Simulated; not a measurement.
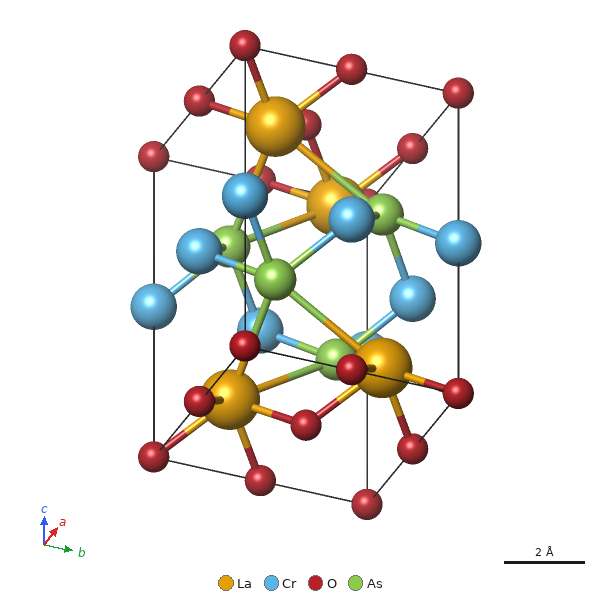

Ball-and-stick representation of a periodic structure, projected from a general direction. The frame is the supercell; atoms at its boundary are shown with their periodic copies. The host is LaCrAsO, in a cell of 16 sites, and the cell is neutral.

### Where does the cell differ from the host, and how?

A chromium vacancy. Around the empty site lie four As at about 2.4 to 2.5 Å.

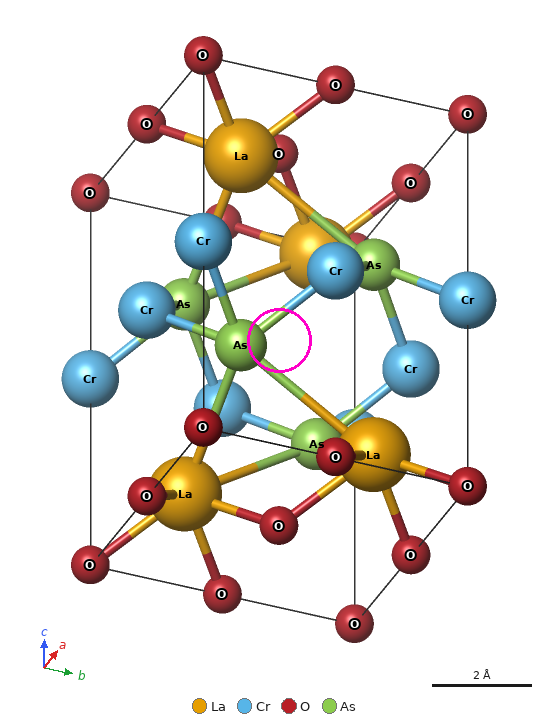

The same cell with a ring at the defect's site.

The atoms were relaxed in the host's cell with DFT PBE, scalar-relativistic, plane waves, PAW.

Cost: the PBE relaxation behind this (15 atoms in its input) took 70 s of wall time on 8 threads of AMD EPYC 9R45 (Zen 5), with a peak memory of 2.3 GiB. The machine was shared with other jobs. The program was a development build.
